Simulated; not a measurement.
System: fluorite-type SnI₂, space group Fm-3m, 3 atoms in the primitive cell, relaxed with r2SCAN; cubic a = 7.829 Å. Starting point: PBE, built-in PAW set, no spin polarisation, no spin-orbit coupling, 4×4×4 k mesh, 420 eV cutoff, fixed occupations. Many-body step: G0W0 with empty bands 358, screening cutoff 120 eV and frequency treatment contour deformation.

In PBE the smallest gap over these k points is 1.44 eV, with direct gaps of 1.72 eV at X, 2.21 eV at (0.00, 0.25, 0.25) and 3.07 eV at Γ.

Question: What does G0W0 give?

Answer: Over the k points that were corrected, the smallest gap goes from 1.44 eV in PBE (X to (0.00, 0.25, 0.25)) to 2.09 eV in G0W0 (X to (0.00, 0.25, 0.25)), a change of +0.65 eV (+45 %). Counted from the valence top, the lowest empty level moves by +0.72 eV at X, +0.65 eV at (0.00, 0.25, 0.25) and +0.63 eV at Γ; over the 7 points that were corrected the shifts run from +0.63 to +0.74 eV: a spread of 0.11 eV on a mean of 0.69 eV, so one scissor shift describes this level only roughly. Only two empty levels a point were corrected, so a higher one could drop under them. The quasiparticle weight (renormalisation factor) lies between 0.72 and 0.77 for the top filled and first empty levels.

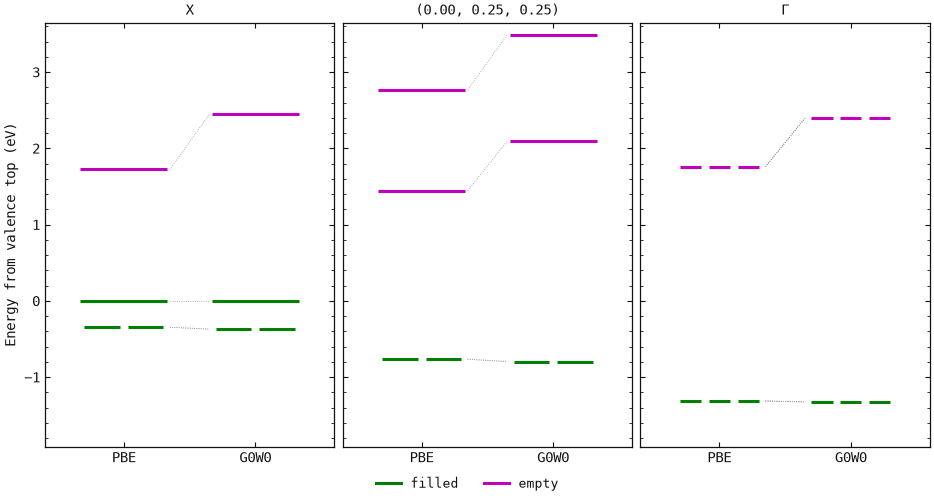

Levels at X, (0.00, 0.25, 0.25) and Γ in PBE and in G0W0, each set counted from its own valence top. Degenerate partners of corrected states are drawn at the same energy at named points, and can be missing at the others.

```csv
k point,PBE direct gap (eV),G0W0 direct gap (eV)
X,1.72,2.44
"(0.00, 0.25, 0.25)",2.21,2.89
Γ,3.07,3.72
```

Spin-orbit coupling is left out, which matters for I and Sn. The k mesh is thin for GW. The cell was built by a generator and needn't be a form met in nature. Bands, cutoffs and mesh are finite, so these values aren't at the basis limit.

Timing: the run behind this (3 atoms in its input) took 63 s on 2 threads of Intel Xeon 6975P-C (Granite Rapids). The command was `dft run input.yaml --threads 2 --pin off --max-ram 2211MiB --backend cpu --events-out ev --progress --plain --runs-dir out`. The host was shared, so the time is rough. The program was a development build.
